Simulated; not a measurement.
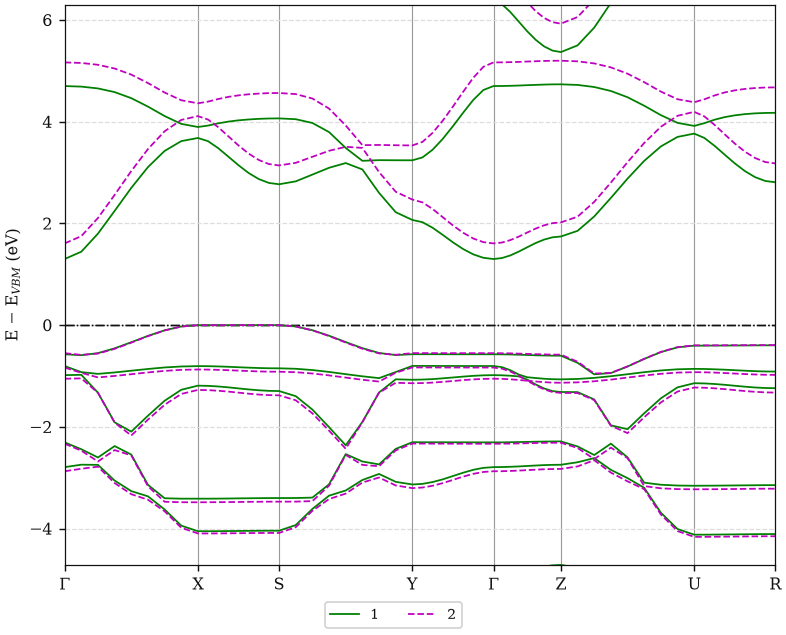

Band structures of SnO₂, space group Pmmm (No. 47), 3 atoms in the cell (a = 3.02 Å, b = 4.96 Å, c = 5.98 Å, α = 90.00°, β = 90.00°, γ = 90.00°), by two methods on the same cell. Each is counted from its own valence-band top.

Q: Which curve is which? The methods: PBE, r2SCAN.

A: 1 is PBE; 2 is r2SCAN. PBE gives a gap of 1.30 eV along the path and r2SCAN gives a gap of 1.61 eV along the path.

Settings. PBE: all-electron LAPW, no spin polarisation, no spin-orbit coupling, 9×6×5 k mesh in the self-consistent step, Fermi-Dirac smearing of 0.05 eV. r2SCAN: all-electron LAPW, no spin polarisation, no spin-orbit coupling, 9×6×5 k mesh, Fermi-Dirac smearing of 0.05 eV.

In reduced coordinates of the cell that was run, X is (0.5, 0, 0), S is (0.5, 0.5, 0), Y is (0, 0.5, 0), Z is (0, 0, 0.5), U is (0.5, 0, 0.5) and R is (0.5, 0.5, 0.5). Bands are joined in order of energy. LDA, GGA and most meta-GGA functionals understate gaps. The usual form of SnO2 is rutile.

Timing: of two timed runs behind this (inputs of 3 atoms), the shorter took 41 s of wall time and the longer 59 s, on 2 threads of Arm Neoverse V2 or Intel Xeon Platinum 8375C (Ice Lake). Among them: r2SCAN band structure, 41 s. The hosts were shared, so the times are rough. The program was a development build.
